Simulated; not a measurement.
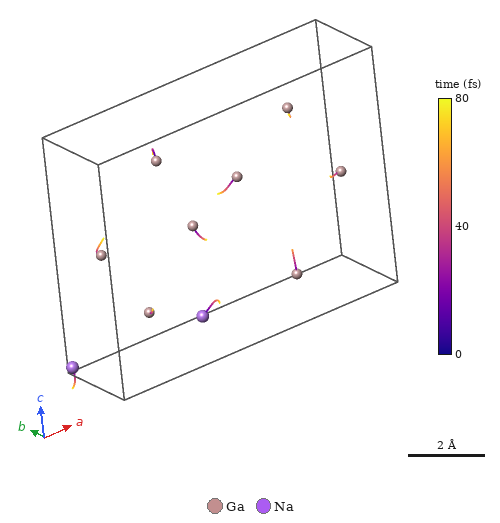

First-principles dynamics of a 10-atom cell of NaGa4, 80 fs long. Lines trace each atom's path, coloured by time; spheres stand at the starting positions. Seen slightly off an axis in the simulation cell.

All numbers below come from DFT, PAW plane waves, PBE. Set-up: plane-wave cutoff 420 eV; k-point mesh 2 × 4 × 3; Fermi-Dirac smearing 0.1 eV; constant energy (NVE); velocities drawn for 900 K; time step 2 fs.

> How do the atoms move?

Root-mean-square distances from the starting positions over the second half, with the common drift of all atoms taken out: Na 0.51 Å, Ga 0.47 Å. The run lasts only 80 fs, too short to tell vibration from diffusion. Over the second half the temperature averages 2050 K (spread ±368 K). It is well above the start because potential energy is released as heat. The potential energy in the second half lies on average 134 meV per atom below the first frame. The first frame is far from relaxed (forces up to 8.4 eV/Å), so much of the motion is the structure settling.

Limits of the set-up: the k-point mesh may be coarse for a cell with partly filled bands.

The run took of the order of 4 core-minutes on a shared host.
